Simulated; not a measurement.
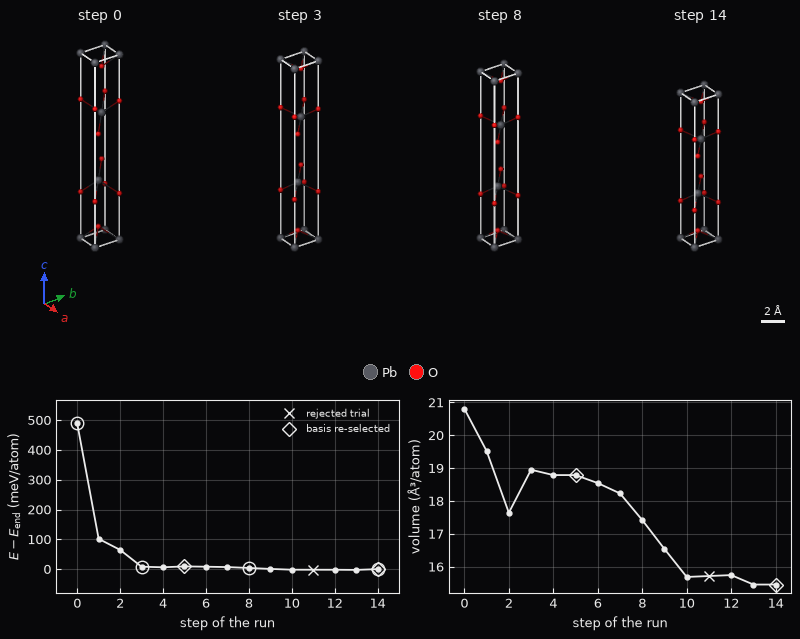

Frames of a relaxation of crystalline PbO₂ (a generated structure, set up in R-3m) (coarse preliminary run), marked on the history of the run. The picture is a ball-and-stick view of the conventional cell (3 times the calculation's cell), seen slightly off an axis. Lengths and directions refer to the drawn axes.

Method: DFT PBE, scalar-relativistic, plane waves, PAW. Set-up: plane-wave cutoff 420 eV; k-point mesh 6 × 6 × 6; occupations gaussian; smearing width 0.1 eV; no spin polarisation; cell and atoms relaxed; force threshold 0.04 eV/Å; at most 70 steps.

Q: Describe the path.

A: The energy falls by 489 meV per atom in 11 accepted moves (14 points after the start). Largest force component: 2.8 eV/Å at the start, 0.011 eV/Å at the end. Pressure: −14.42 GPa at the start and 0.04 GPa at the end. The line search rejected the trial step at point 11 of the run, counted from 0. At 2 points the geometry stayed and the basis and grid were re-selected for the new cell (energy shift of 2.9 meV per atom at most each time). The largest moves relative to the cell, 0.089 Å, are those of O atoms. Pb stays in place. The volume changes by −25.7 %, with a = b 3.534 → 3.438 Å (−2.7 %), c 17.314 → 13.592 Å (−21.5 %). Near-neighbour distances that change, for instance: O–Pb 2.499 → 2.243 Å. Bond angles that change, for instance: Pb–O–Pb 90.0° → 100.1°, O–Pb–O 90.0° → 79.9°, O–Pb–O 90.0° → 100.1°. The space group stays R-3m (No. 166). Cost: 28 s on 1 thread of Arm Neoverse V2, on a shared host, peak memory 0.34 GiB. Energy changes below include the shifts from bases selected anew. From step 0 to 3: O atoms move most (0.32 Å), volume −8.9 %, energy −481 meV per atom. From step 3 to 8: O atoms move most (0.06 Å), volume −8.1 %, energy −4.2 meV per atom. From step 8 to 14: O atoms move most (0.12 Å), volume −11.3 %, energy −3.9 meV per atom.

```tsv
step	E − E(0), meV/atom	largest force component, eV/Å	pressure, GPa	volume, Å³/atom	note
0	0.00	2.8036	-14.42	20.808	
1	-387.36	1.4228	-8.72	19.524	
2	-424.50	1.1224	11.45	17.644	
3	-480.97	0.1800	-1.39	18.953	
4	-482.84	0.0030	-0.10	18.790	
5	-479.92	0.0043	-0.42	18.790	same geometry, new basis
6	-480.97	0.0054	0.00	18.546	
7	-482.19	0.0102	0.24	18.232	
8	-485.15	0.0403	0.58	17.421	
9	-488.34	0.0616	0.68	16.539	
10	-491.01	0.0554	0.69	15.689	
11	-490.99	0.0878	-0.47	15.707	rejected
12	-491.17	0.0073	0.02	15.745	
13	-491.64	0.0107	0.08	15.458	
14	-489.09	0.0114	0.04	15.458	same geometry, new basis
```
